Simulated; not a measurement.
## Electronic structure of ZrSe$_{3}$ in real space

Input file:

```
crystal:
  lattice:
    - [0.0, 3.4234640789, 3.4234640789]
    - [3.4234640789, 0.0, 3.4234640789]
    - [3.4234640789, 3.4234640789, 0.0]
  atoms:
    - { symbol: Zr, position: [0.5, 0.5, 0.5] }
    - { symbol: Se, position: [0.75, 0.75, 0.75] }
    - { symbol: Se, position: [0.25, 0.25, 0.25] }
    - { symbol: Se, position: [0.0, 0.0, 0.0] }
basis:
  ecutwfc: 420
kpoints:
  mp_grid: { grid: [12, 12, 12] }
hamiltonian:
  xc: pbe
scf:
  occupations: { method: gaussian, width: 0.1 }
output:
  forces: true
  stress: true
  eigenvalues: true
  write_density: true
  write_potential: true
  elf: true
  volumetric_format: npy
relax:
  adjacent_minimum: "off"
  f_tol: 0.01
  max_steps: 80
  cell: { stress_tol: 0.05 }
```

Command:

```sh
dft run input.yaml --threads 1 --pin off --max-ram 2560MiB --backend cpu --events-out ev --progress --plain --runs-dir out
```

Below, planes, directions and counts refer to the conventional cell (a = 6.86 Å, b = 6.86 Å, c = 6.86 Å, α = 90.00°, β = 90.00°, γ = 90.00°).

The fields are those of the relaxed geometry.

Space group Fm-3m; a structure generated by program, which may or may not match a known phase.

Computed with DFT PBE, scalar-relativistic, plane waves, PAW.

In a PAW calculation such maps are meaningful between the atoms, not at the nuclei.

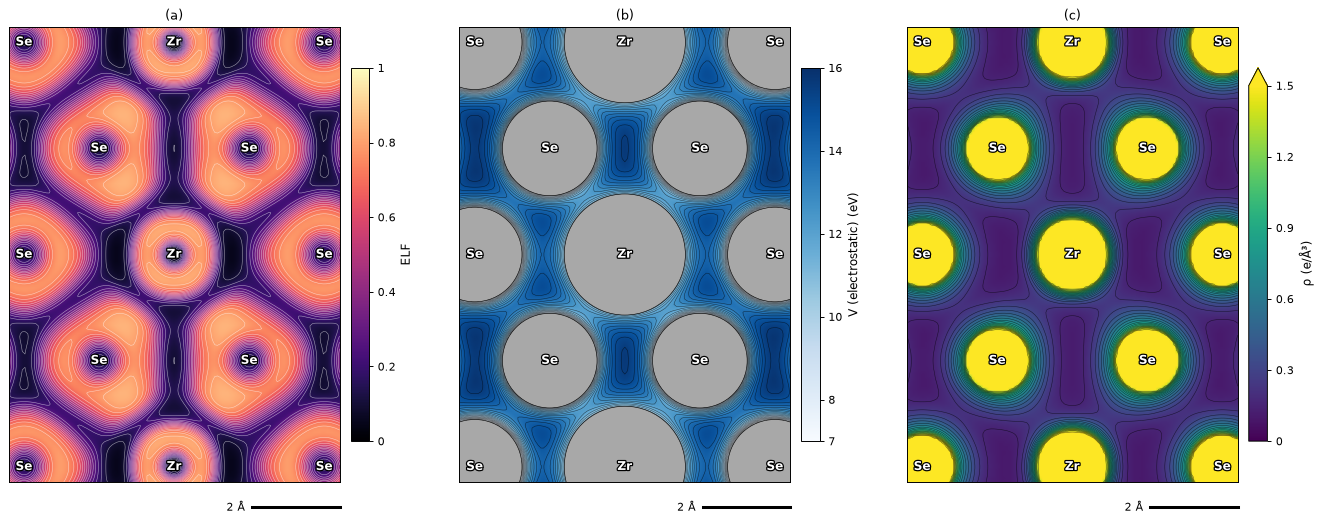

Figure 1. (a) electron localisation function; (b) electrostatic potential energy of an electron; (c) valence electron density on the (101) plane of the conventional cell. Grey discs cover the atomic cores in the potential map.

Q: Interpret the plot.

A: Atoms in the plane: Zr and Se. Zr–Se (2.97 Å): ρ at the midpoint is about 0.26 e/Å³; the ELF is about 0.50 at the midpoint. Zr–Se (3.43 Å): ρ at the midpoint is about 0.11 e/Å³; the ELF is about 0.20 at the midpoint and 0.05 at its lowest between the atoms: no localised pair shows between them. Between the atoms the lowest density in this plane is 0.1 e/Å³. The features right at Zr lie inside the PAW spheres, where the map follows smoothed inner orbitals and isn't to be read closely. Outside the cores the potential energy rises away from the atoms and is highest about 1.8 Å from the nearest atoms; its zero is arbitrary.

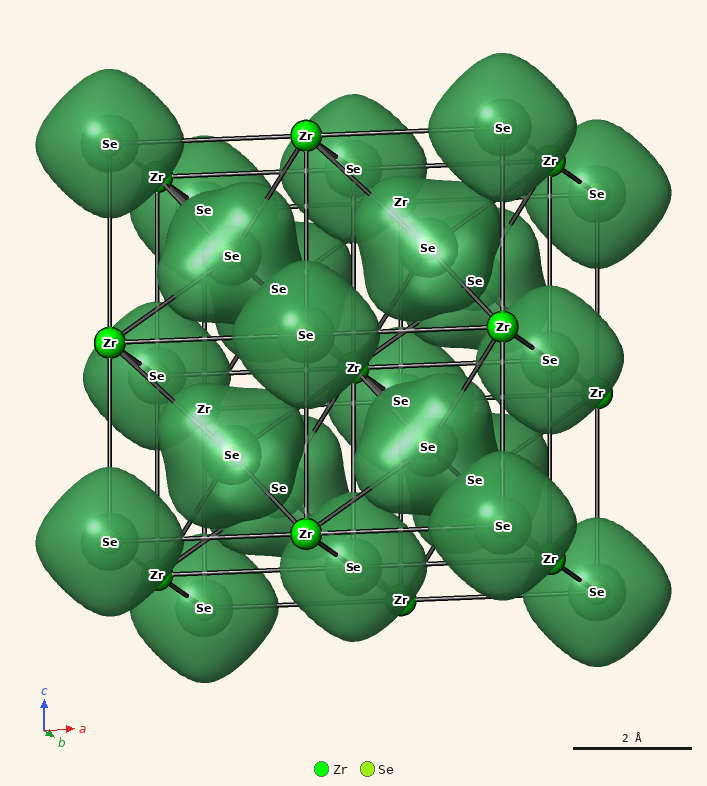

Figure 2. Isosurface of the electron localisation function at 0.6 (green), seen at an oblique angle. Core shells and regions of very low density are left out. Sticks mark near contacts.

Q: Where are the electrons localised?

A: The ELF exceeds this value in twelve regions wrapped around Se (the valence shell of each), counted in one cell of 16 atoms. Regions shared between cells count once.

Q: Does the calculation make it a metal, or give it a gap?

A: It has no gap at the Fermi level at this level of theory.

Timing: the PBE cell relaxation behind this (4 atoms in its input) took 47 s (wall time) on one thread of AMD EPYC 7R43 (Zen 3), with a peak memory of 0.53 GiB. The host was shared with other jobs. The program was a development build.
